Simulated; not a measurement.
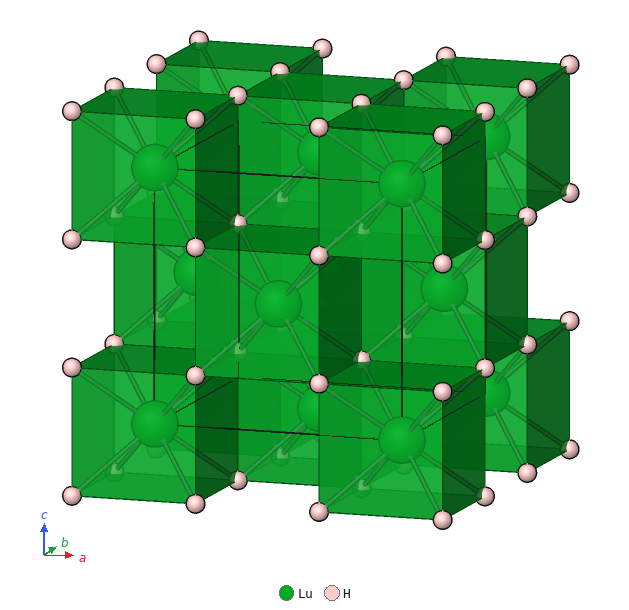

A polyhedral rendering, viewed slightly off an axis. The frame is the conventional unit cell; atoms at its boundary are shown with their periodic copies. Some atoms of the next cells are drawn as well.

LuH₂, fluorite (CaF₂ type), space group Fm-3m (No. 225), a = 5.019 Å, b = 5.019 Å, c = 5.019 Å, α = 90.00°, β = 90.00°, γ = 90.00°. The structure comes from a structure type filled with these elements by a generator (whether the compound takes this form wasn't checked). Earlier steps of the study, as a rule a relaxation of our own, may have changed the cell and positions, so they can lie some per cent off the listed ones. A calculation with the program used it as input.

This one geometry was computed with an electronic-structure code (DFT, plane waves, PAW) at five levels of theory: r2SCAN, PBE, PBEsol, LDA and PBE with spin-orbit coupling.

Q: Which level gives the highest pressure at this volume, and what does that say about its equilibrium volume?

A: Highest: PBE (0.0 GPa) and PBE with spin-orbit coupling (-0.4 GPa), which points to the largest equilibrium volume. Lowest, with the smallest volume: LDA (-6.1 GPa). Levels within 0.5 GPa of each other can't be told apart.

Q: How does the band gap change with the level of theory?

A: All levels give a metal.

Q: Collect the results in a table.

A:
| level | cutoff (eV) | k-mesh of the run's cell | gap (eV) | pressure (GPa) |
| --- | --- | --- | --- | --- |
| r2SCAN | 500 | 14×14×14 | metal | -1.5 |
| PBE | 420 | 14×14×14 | metal | 0.0 |
| PBEsol | 420 | 14×14×14 | metal | -3.4 |
| LDA | 420 | 14×14×14 | metal | -6.1 |
| PBE with spin-orbit coupling | 420 | 14×14×14 | metal | -0.4 |

Gaps are taken on the k-mesh, the band path or extra points of each run.

Wall time of the runs with 3 atoms in the input: LDA single point, 2.6 s; PBEsol single point, 2.6 s; r2SCAN single point, 5.9 s; PBE single point, 15 s; PBE single point with spin-orbit coupling, 21 s. They ran on 2 threads of Arm Neoverse V1. Launch command: `dft run input.yaml --threads 2 --pin off --max-ram 2662MiB --backend cpu --events-out ev --progress --plain --runs-dir out`. This isn't a like-for-like benchmark. The hosts were shared, and the program was a development build.
